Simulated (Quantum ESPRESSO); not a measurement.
Electronic-structure run of Ge2Mo (part 2 of 2)

Ge2Mo (P4/mmm, 3 atoms in the cell); Kohn-Sham DFT of a periodic cell, PBEsol, PseudoDojo 0.5 SR PBE stringent, no spin polarisation (Quantum ESPRESSO 7.5); cutoff 1687.11 eV, 9×9×4 k-mesh, cold smearing of 0.05 eV. The structure was made by a generator; it need not be a known phase.

Geometry of the input (Å; fractional positions):
```
2.9201  0.0000  0.0000
0.0000  2.9201  0.0000
0.0000  0.0000  6.7667
Ge 0.0000  0.0000  0.1909
Ge 0.0000  0.0000  0.8091
Mo 0.0000  0.0000  0.5000
```

The program's output, continued
```
  -149.9165-149.9162 -97.0647 -97.0611 -97.0393 -97.0390 -97.0388 -97.0385
   -46.7201 -21.4990 -20.7593 -20.5201 -10.8906 -10.8791 -10.8584 -10.8365
   -10.8125 -10.8054 -10.7805 -10.7653 -10.7390 -10.7332   2.9318   3.9006
    10.7736  10.7845  11.9515  12.5393  13.8636  13.9139  15.4848  15.7161
    16.2877  20.4934  20.6315  23.3618  24.7177  24.7697  26.3005

          k = 0.0000 0.3333 0.0000 (  9064 PWs)   bands (ev):

  -149.9165-149.9162 -97.0647 -97.0611 -97.0396 -97.0394 -97.0388 -97.0385
   -46.7026 -21.4773 -20.9345 -20.5049 -11.0339 -10.8545 -10.8173 -10.8138
   -10.7990 -10.7875 -10.7823 -10.7504 -10.7439 -10.6911   3.1836   6.1554
     9.4321  10.4567  10.5146  11.3611  14.1412  14.2786  14.8874  15.9957
    19.0639  19.7582  20.2392  22.2943  23.2498  24.4146  25.8076

          k = 0.0000 0.3333 0.1079 (  9099 PWs)   bands (ev):

  -149.9165-149.9162 -97.0647 -97.0611 -97.0396 -97.0394 -97.0388 -97.0385
   -46.7026 -21.4778 -20.9345 -20.5049 -10.9876 -10.8669 -10.8277 -10.8100
   -10.8010 -10.7847 -10.7719 -10.7503 -10.7440 -10.7287   3.4027   5.4341
     9.7311  10.4891  11.2525  11.6860  14.0707  14.1107  14.8882  15.6771
    17.0083  20.1545  21.2914  22.5274  23.3856  24.4875  25.5477

          k = 0.0000 0.3333-0.2158 (  9092 PWs)   bands (ev):

  -149.9165-149.9162 -97.0647 -97.0611 -97.0396 -97.0394 -97.0388 -97.0385
   -46.7026 -21.4783 -20.9345 -20.5049 -10.8866 -10.8783 -10.8727 -10.8351
   -10.7922 -10.7768 -10.7713 -10.7644 -10.7503 -10.7441   3.7953   4.6839
     9.5526  11.0448  11.6900  12.5064  14.0812  14.2832  14.6706  14.8888
    15.5488  21.1186  21.2983  22.4727  23.0274  24.4176  27.2201

          k = 0.0000 0.4444 0.0000 (  9074 PWs)   bands (ev):

  -149.9165-149.9162 -97.0647 -97.0611 -97.0398 -97.0396 -97.0388 -97.0385
   -46.6912 -21.4638 -21.0468 -20.4949 -11.0302 -10.8645 -10.8221 -10.8164
   -10.7922 -10.7816 -10.7676 -10.7577 -10.7510 -10.6715   3.9931   7.1875
     8.9651   9.1281   9.9240  11.5518  14.2447  14.5408  15.2157  15.2345
    19.0147  19.5077  20.2952  22.4102  23.7815  24.8518  26.6483

          k = 0.0000 0.4444 0.1079 (  9100 PWs)   bands (ev):

  -149.9165-149.9162 -97.0647 -97.0611 -97.0398 -97.0396 -97.0388 -97.0385
   -46.6912 -21.4643 -21.0468 -20.4949 -10.9841 -10.8775 -10.8268 -10.8090
   -10.8060 -10.7712 -10.7643 -10.7577 -10.7511 -10.7063   4.2331   6.3041
     8.4187   9.8240  11.3650  11.5874  13.7871  14.2185  14.5410  16.4214
    17.0918  20.1235  20.6892  22.3761  23.0598  25.5400  26.4558

          k = 0.0000 0.4444-0.2158 (  9124 PWs)   bands (ev):

  -149.9165-149.9162 -97.0647 -97.0611 -97.0398 -97.0396 -97.0388 -97.0385
   -46.6912 -21.4648 -21.0468 -20.4949 -10.8868 -10.8845 -10.8735 -10.8342
   -10.7996 -10.7637 -10.7576 -10.7532 -10.7511 -10.7487   4.7140   5.4066
     8.1865  10.4278  11.5524  12.8091  13.5487  14.1929  14.5411  14.8294
    16.9422  20.4883  21.6693  21.8111  22.0691  25.5587  27.3580

          k = 0.1111 0.1111 0.0000 (  9082 PWs)   bands (ev):

  -149.9165-149.9162 -97.0647 -97.0611 -97.0389 -97.0389 -97.0387 -97.0387
   -46.7293 -21.5089 -20.5986 -20.5940 -11.0440 -10.8334 -10.8254 -10.8246
   -10.8239 -10.7891 -10.7884 -10.7332 -10.7294 -10.7272   1.9799   4.9670
     8.6150  10.5733  11.6951  13.2655  13.3280  15.7778  16.6205  16.8616
    17.4031  20.2074  20.6758  21.9646  24.5178  24.9314  26.2401

          k = 0.1111 0.1111 0.1079 (  9066 PWs)   bands (ev):

  -149.9165-149.9162 -97.0647 -97.0611 -97.0389 -97.0389 -97.0387 -97.0387
   -46.7293 -21.5094 -20.5986 -20.5940 -10.9974 -10.8362 -10.8358 -10.8328
   -10.8238 -10.7784 -10.7776 -10.7742 -10.7332 -10.7276   2.1954   4.2717
     9.6922  10.5799  11.6994  13.1816  13.2770  15.6631  15.8019  17.0705
    17.3509  19.5056  19.9487  23.6653  25.1731  25.3344  25.8676

          k = 0.1111 0.1111-0.2158 (  9054 PWs)   bands (ev):

  -149.9165-149.9162 -97.0647 -97.0612 -97.0389 -97.0389 -97.0387 -97.0387
   -46.7293 -21.5100 -20.5986 -20.5940 -10.8922 -10.8790 -10.8437 -10.8433
   -10.8330 -10.8240 -10.7703 -10.7699 -10.7332 -10.7276   2.5666   3.5520
    10.5597  11.0482  11.7038  13.1051  13.5922  13.6404  15.8003  18.0653
    18.0857  18.3126  18.9796  24.9216  24.9705  25.7976  26.7764

          k = 0.1111 0.2222 0.0000 (  9074 PWs)   bands (ev):

  -149.9165-149.9162 -97.0647 -97.0611 -97.0392 -97.0390 -97.0389 -97.0387
   -46.7141 -21.4910 -20.7532 -20.5822 -11.0369 -10.8387 -10.8239 -10.8078
   -10.8042 -10.7989 -10.7875 -10.7436 -10.7375 -10.7143   2.5352   5.4867
     9.0561  10.9824  12.0358  12.0659  13.4785  14.3828  15.1703  17.2573
    17.4197  18.9097  20.8955  22.2304  22.7658  25.2915  26.6964

          k = 0.1111 0.2222 0.1079 (  9073 PWs)   bands (ev):

  -149.9165-149.9162 -97.0647 -97.0611 -97.0392 -97.0390 -97.0389 -97.0387
   -46.7141 -21.4915 -20.7532 -20.5822 -10.9900 -10.8502 -10.8346 -10.8093
   -10.8036 -10.7885 -10.7769 -10.7581 -10.7436 -10.7374   2.7489   4.7976
    10.0416  10.9944  11.8812  12.2105  13.4367  14.8742  15.1584  16.0297
    17.4605  17.9815  20.2272  23.4967  24.1750  25.7525  26.0296

          k = 0.1111 0.2222-0.2158 (  9070 PWs)   bands (ev):

  -149.9165-149.9162 -97.0647 -97.0611 -97.0392 -97.0390 -97.0389 -97.0387
   -46.7141 -21.4920 -20.7532 -20.5822 -10.8848 -10.8728 -10.8576 -10.8421
   -10.8055 -10.7980 -10.7800 -10.7692 -10.7435 -10.7375   3.1186   4.0824
    10.8940  11.0106  12.1257  12.4116  13.7558  13.9418  15.2089  15.8365
    16.4056  18.5156  19.2783  24.6960  25.1877  25.4508  26.9393

          k = 0.1111 0.3333 0.0000 (  9086 PWs)   bands (ev):

  -149.9165-149.9162 -97.0647 -97.0611 -97.0396 -97.0394 -97.0389 -97.0387
   -46.6967 -21.4705 -20.9276 -20.5662 -11.0300 -10.8539 -10.8225 -10.8133
   -10.7886 -10.7838 -10.7781 -10.7554 -10.7487 -10.6904   3.3712   6.3248
     9.5628  10.6117  10.6268  11.6955  13.6948  13.9515  15.0147  16.1554
    17.9331  19.2866  20.6490  21.5385  22.5476  25.2761  26.5067

          k = 0.1111 0.3333 0.1079 (  9085 PWs)   bands (ev):

  -149.9165-149.9162 -97.0647 -97.0611 -97.0396 -97.0394 -97.0389 -97.0387
   -46.6967 -21.4710 -20.9276 -20.5662 -10.9832 -10.8663 -10.8332 -10.8009
   -10.7962 -10.7763 -10.7753 -10.7553 -10.7487 -10.7282   3.5893   5.6077
     9.8698  10.5969  11.4988  11.8675  13.6759  13.9801  14.7182  15.9122
    17.1584  18.5091  20.8918  21.5713  23.6320  25.5350  25.9587

          k = 0.1111 0.3333-0.2158 (  9084 PWs)   bands (ev):

  -149.9165-149.9162 -97.0647 -97.0611 -97.0396 -97.0394 -97.0389 -97.0386
   -46.6967 -21.4715 -20.9276 -20.5662 -10.8797 -10.8760 -10.8667 -10.8406
   -10.7918 -10.7707 -10.7688 -10.7642 -10.7553 -10.7488   3.9807   4.8607
     9.6952  11.1959  11.9843  12.4131  13.8398  14.2060  14.4976  15.0460
    15.7834  19.1879  19.9715  22.8750  23.1330  25.3996  27.2499

          k = 0.1111 0.4444 0.0000 (  9092 PWs)   bands (ev):

  -149.9164-149.9162 -97.0647 -97.0611 -97.0398 -97.0396 -97.0389 -97.0386
   -46.6853 -21.4570 -21.0394 -20.5557 -11.0261 -10.8638 -10.8216 -10.8216
   -10.7866 -10.7777 -10.7631 -10.7582 -10.7560 -10.6713   4.1780   7.3510
     9.1333   9.2623  10.0448  11.9368  13.6734  13.8518  15.3427  15.9855
    18.3044  19.5218  19.7414  22.2225  22.6356  24.8031  25.4465

          k = 0.1111 0.4444 0.1079 (  9081 PWs)   bands (ev):

  -149.9164-149.9162 -97.0647 -97.0611 -97.0398 -97.0396 -97.0389 -97.0386
   -46.6853 -21.4576 -21.0394 -20.5557 -10.9794 -10.8767 -10.8322 -10.8085
   -10.7928 -10.7752 -10.7630 -10.7560 -10.7555 -10.7056   4.4170   6.4725
     8.5751   9.9632  11.4410  11.9676  13.5485  13.8430  14.3067  16.7996
    17.3726  19.1157  20.3097  21.5388  22.5768  24.3593  26.2013

          k = 0.1111 0.4444-0.2158 (  9084 PWs)   bands (ev):

  -149.9164-149.9162 -97.0647 -97.0611 -97.0398 -97.0396 -97.0389 -97.0386
   -46.6853 -21.4581 -21.0394 -20.5557 -10.8860 -10.8773 -10.8655 -10.8397
   -10.7991 -10.7677 -10.7629 -10.7561 -10.7474 -10.7424   4.8979   5.5777
     8.3436  10.5483  11.9213  12.8014  13.3014  13.9461  14.3682  14.9238
    17.5025  19.8476  20.4063  20.8456  22.1457  24.3238  26.2015

          k = 0.2222 0.2222 0.0000 (  9092 PWs)   bands (ev):

  -149.9165-149.9162 -97.0647 -97.0611 -97.0392 -97.0392 -97.0390 -97.0390
   -46.6989 -21.4733 -20.7425 -20.7321 -11.0289 -10.8379 -10.8365 -10.7996
   -10.7993 -10.7830 -10.7744 -10.7551 -10.7483 -10.7059   3.0863   6.0002
     9.4469  11.3903  12.0835  12.4810  12.5740  14.5926  14.6307  15.0437
    17.7995  18.4305  19.8157  22.6397  23.4385  23.4856  25.4822

          k = 0.2222 0.2222 0.1079 (  9067 PWs)   bands (ev):

  -149.9165-149.9162 -97.0647 -97.0611 -97.0392 -97.0392 -97.0390 -97.0390
   -46.6989 -21.4739 -20.7425 -20.7321 -10.9814 -10.8494 -10.8479 -10.7881
   -10.7880 -10.7829 -10.7743 -10.7553 -10.7530 -10.7477   3.2985   5.3159
    10.3473  11.3962  11.8911  12.5889  12.6775  14.5762  15.0989  15.4857
    16.4906  17.6529  18.6691  23.9371  24.3623  24.4567  25.6246

          k = 0.2222 0.2222-0.2158 (  9076 PWs)   bands (ev):

  -149.9165-149.9162 -97.0647 -97.0611 -97.0392 -97.0392 -97.0390 -97.0390
   -46.6989 -21.4744 -20.7425 -20.7321 -10.8736 -10.8633 -10.8560 -10.8540
   -10.7830 -10.7805 -10.7796 -10.7736 -10.7549 -10.7484   3.6682   4.6036
    11.0880  11.3961  11.7595  12.6426  13.7414  13.9650  14.9920  16.1463
    16.2449  16.2728  17.6958  24.3078  25.4096  25.6728  26.0613

          k = 0.2222 0.3333 0.0000 (  9078 PWs)   bands (ev):

  -149.9164-149.9162 -97.0647 -97.0611 -97.0396 -97.0393 -97.0392 -97.0390
   -46.6816 -21.4532 -20.9101 -20.7192 -11.0212 -10.8523 -10.8356 -10.8120
   -10.7980 -10.7681 -10.7606 -10.7535 -10.7520 -10.6880   3.9155   6.8251
     9.8969  10.9065  11.0019  12.3068  12.7340  13.5914  15.1687  15.5894
    16.5297  18.7646  20.3636  21.2820  22.5774  23.8908  24.4110

          k = 0.2222 0.3333 0.1079 (  9080 PWs)   bands (ev):

  -149.9164-149.9162 -97.0647 -97.0611 -97.0396 -97.0393 -97.0392 -97.0390
   -46.6816 -21.4537 -20.9101 -20.7192 -10.9733 -10.8645 -10.8469 -10.7996
   -10.7866 -10.7680 -10.7624 -10.7602 -10.7518 -10.7269   4.1323   6.1121
    10.2447  10.8516  11.6062  12.5270  12.8274  13.7863  14.8317  15.8042
    16.4408  17.5205  18.9895  22.1387  22.9237  23.9792  25.2744

          k = 0.2222 0.3333-0.2158 (  9052 PWs)   bands (ev):

  -149.9164-149.9162 -97.0647 -97.0611 -97.0396 -97.0393 -97.0392 -97.0390
   -46.6816 -21.4542 -20.9101 -20.7192 -10.8736 -10.8654 -10.8565 -10.8497
   -10.7907 -10.7783 -10.7679 -10.7607 -10.7516 -10.7450   4.5263   5.3659
    10.0865  11.3926  11.7959  12.7949  13.5518  13.8299  14.8364  15.3501
    16.2095  16.7668  17.9313  22.6702  23.5757  23.7688  25.2615

          k = 0.2222 0.4444 0.0000 (  9077 PWs)   bands (ev):

  -149.9164-149.9162 -97.0647 -97.0611 -97.0398 -97.0396 -97.0392 -97.0389
   -46.6703 -21.4400 -21.0207 -20.7075 -11.0169 -10.8621 -10.8346 -10.8202
   -10.7972 -10.7765 -10.7686 -10.7430 -10.7336 -10.6705   4.7144   7.8322
     9.6044   9.6289  10.3574  12.4644  12.9642  13.0904  15.6391  16.0067
    16.8752  19.3079  19.6069  20.9968  21.6109  22.8752  23.9241

          k = 0.2222 0.4444 0.1079 (  9069 PWs)   bands (ev):

  -149.9164-149.9162 -97.0647 -97.0611 -97.0398 -97.0396 -97.0392 -97.0389
   -46.6703 -21.4405 -21.0206 -20.7075 -10.9689 -10.8748 -10.8458 -10.8072
   -10.7858 -10.7764 -10.7687 -10.7593 -10.7320 -10.7032   4.9518   6.9611
     9.0093  10.3356  11.5383  12.5447  12.8581  13.4077  14.5025  16.3580
    17.4193  18.1464  19.5457  20.6235  21.4797  22.7337  24.1273

          k = 0.2222 0.4444-0.2158 (  9068 PWs)   bands (ev):

  -149.9164-149.9162 -97.0647 -97.0611 -97.0398 -97.0396 -97.0392 -97.0389
   -46.6703 -21.4410 -21.0206 -20.7075 -10.8840 -10.8616 -10.8550 -10.8469
   -10.7980 -10.7775 -10.7763 -10.7687 -10.7294 -10.7239   5.4404   6.0642
     8.7803  10.8295  12.1541  12.7744  13.0942  13.4022  14.7390  15.2271
    17.3732  18.2406  18.5882  21.2561  21.2644  22.5057  23.8253

          k = 0.3333 0.3333 0.0000 (  9094 PWs)   bands (ev):

  -149.9164-149.9162 -97.0647 -97.0611 -97.0396 -97.0396 -97.0393 -97.0393
   -46.6645 -21.4335 -20.8938 -20.8859 -11.0127 -10.8510 -10.8499 -10.8108
   -10.8102 -10.7824 -10.7741 -10.7241 -10.7180 -10.6814   4.7333   7.6227
    10.2873  10.9618  11.2263  11.9237  11.9937  13.0584  15.1888  15.8744
    16.9211  17.2208  20.8072  20.8257  21.5870  22.3341  22.7294

          k = 0.3333 0.3333 0.1079 (  9078 PWs)   bands (ev):

  -149.9164-149.9162 -97.0647 -97.0611 -97.0396 -97.0396 -97.0393 -97.0393
   -46.6645 -21.4340 -20.8938 -20.8859 -10.9641 -10.8631 -10.8619 -10.7985
   -10.7979 -10.7823 -10.7742 -10.7295 -10.7241 -10.7181   4.9546   6.8831
    10.6748  10.7478  11.1438  12.3028  12.5724  13.8401  15.1571  15.1649
    16.5058  17.1492  18.8927  20.6463  22.2935  22.6387  23.4796

          k = 0.3333 0.3333-0.2158 (  9076 PWs)   bands (ev):

  -149.9164-149.9162 -97.0646 -97.0611 -97.0396 -97.0396 -97.0393 -97.0393
   -46.6645 -21.4345 -20.8938 -20.8859 -10.8722 -10.8705 -10.8537 -10.8389
   -10.7897 -10.7892 -10.7822 -10.7742 -10.7241 -10.7181   5.3791   6.0995
    10.4939  10.7094  11.3093  13.1745  13.1746  14.1200  15.0425  15.3949
    15.8544  16.7514  17.2709  20.4418  23.0286  23.4041  24.3565

          k = 0.3333 0.4444 0.0000 (  9059 PWs)   bands (ev):

  -149.9164-149.9162 -97.0646 -97.0610 -97.0398 -97.0396 -97.0395 -97.0393
   -46.6532 -21.4206 -20.9992 -20.8767 -11.0078 -10.8600 -10.8492 -10.8186
   -10.8095 -10.7917 -10.7828 -10.7043 -10.7036 -10.6693   5.5183   8.5934
    10.0969  10.2402  10.7507  11.7110  11.9536  12.8533  15.6819  16.0805
    17.5067  17.6160  19.4324  19.9534  20.5257  21.6467  23.2177

          k = 0.3333 0.4444 0.1079 (  9083 PWs)   bands (ev):

  -149.9164-149.9162 -97.0646 -97.0611 -97.0398 -97.0396 -97.0396 -97.0393
   -46.6532 -21.4211 -20.9992 -20.8767 -10.9589 -10.8727 -10.8612 -10.8058
   -10.7973 -10.7916 -10.7829 -10.7268 -10.7038 -10.6951   5.7590   7.7066
     9.5915  10.7435  11.1200  12.0072  12.3686  13.7798  14.9452  15.5853
    16.8165  18.3438  19.0657  19.3973  20.8718  21.2806  23.8788

          k = 0.3333 0.4444-0.2158 (  9100 PWs)   bands (ev):

  -149.9164-149.9162 -97.0646 -97.0611 -97.0398 -97.0396 -97.0396 -97.0393
   -46.6532 -21.4216 -20.9992 -20.8767 -10.8817 -10.8700 -10.8481 -10.8335
   -10.7967 -10.7915 -10.7886 -10.7830 -10.7037 -10.6986   6.2953   6.7618
     9.3691  10.9690  11.0235  12.6418  13.2249  13.8554  15.0021  15.7136
    16.1332  16.9821  18.9016  19.2253  21.7458  21.9365  22.8236

          k = 0.4444 0.4444 0.0000 (  9072 PWs)   bands (ev):

  -149.9164-149.9162 -97.0646 -97.0610 -97.0398 -97.0398 -97.0395 -97.0395
   -46.6421 -21.4079 -20.9858 -20.9846 -11.0026 -10.8588 -10.8586 -10.8176
   -10.8175 -10.8017 -10.7921 -10.6845 -10.6799 -10.6663   6.2844   9.5209
    10.3187  10.6584  11.0393  11.0864  11.2464  11.6659  16.5232  16.5999
    17.1475  17.7627  18.5777  19.1068  19.7487  21.8105  22.0713

          k = 0.4444 0.4444 0.1079 (  9092 PWs)   bands (ev):

  -149.9164-149.9162 -97.0646 -97.0610 -97.0398 -97.0398 -97.0395 -97.0395
   -46.6421 -21.4084 -20.9858 -20.9846 -10.9532 -10.8714 -10.8712 -10.8049
   -10.8048 -10.8015 -10.7922 -10.7152 -10.6845 -10.6800   6.5405   8.5275
     9.9764  10.1965  10.8086  11.9164  11.9498  13.3887  15.3820  15.4892
    17.3281  17.5822  18.7786  19.6791  20.0674  20.7923  23.3985

          k = 0.4444 0.4444-0.2158 (  9082 PWs)   bands (ev):

  -149.9164-149.9162 -97.0646 -97.0610 -97.0398 -97.0398 -97.0395 -97.0395
   -46.6421 -21.4089 -20.9858 -20.9845 -10.8803 -10.8801 -10.8414 -10.8267
   -10.8014 -10.7959 -10.7957 -10.7923 -10.6845 -10.6800   7.2429   7.3758
     9.7763   9.9343  10.8413  12.7532  12.7692  14.3003  14.4346  15.7309
    16.5092  17.3436  17.3633  20.2908  20.5773  21.9306  23.1167

     the Fermi energy is    13.7512 ev

!    total energy              =   -1257.48663147 Ry
     estimated scf accuracy    <          4.9E-11 Ry
     smearing contrib. (-TS)   =      -0.00003359 Ry
     internal energy E=F+TS    =   -1257.48659788 Ry

     The total energy is F=E-TS. E is the sum of the following terms:
     one-electron contribution =    -996.32272206 Ry
     hartree contribution      =     494.73177122 Ry
     xc contribution           =    -129.58924212 Ry
     ewald contribution        =    -626.30640492 Ry

     convergence has been achieved in  10 iterations

     Forces acting on atoms (cartesian axes, Ry/au):

     atom    1 type  1   force =     0.00000000    0.00000000   -0.26334283
     atom    2 type  1   force =     0.00000000    0.00000000    0.26334283
     atom    3 type  2   force =     0.00000000    0.00000000    0.00000000

     Total force =     0.372423     Total SCF correction =     0.000092

     Computing stress (Cartesian axis) and pressure

          total   stress  (Ry/bohr**3)                   (kbar)     P=      212.14
  -0.00046075   0.00000000   0.00000000          -67.78        0.00        0.00
   0.00000000  -0.00046075   0.00000000            0.00      -67.78        0.00
   0.00000000   0.00000000   0.00524787            0.00        0.00      771.99

=------------------------------------------------------------------------------=
   JOB DONE.
=------------------------------------------------------------------------------=
```

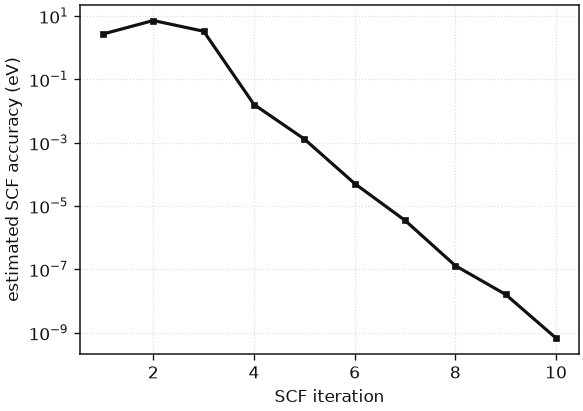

Figure 1. Convergence of the self-consistent field: estimated SCF accuracy against the iteration. The field takes 10 iterations in all.

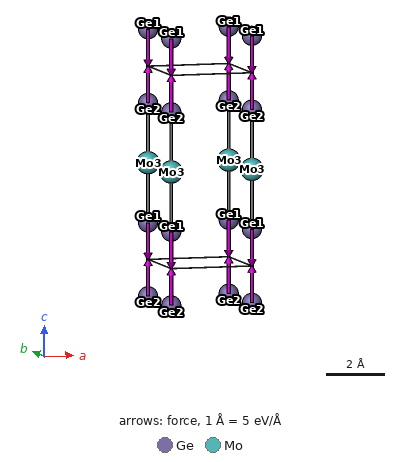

Figure 2. Forces on the atoms as pink arrows (ball-and-stick view of the cell of the calculation, seen slightly off an axis; bonded neighbours outside the cell are drawn too; atoms are numbered from 1 in the order of the input). The largest act on Ge1, Ge2 (6.77 eV/Å). The geometry is not a stationary point of this energy.

Timing: the PBEsol band structure behind this (3 atoms in its input) took 3.2 min of wall time on one thread of AMD EPYC 9R14 (Zen 4). The host was shared with other jobs, which can slow a run.
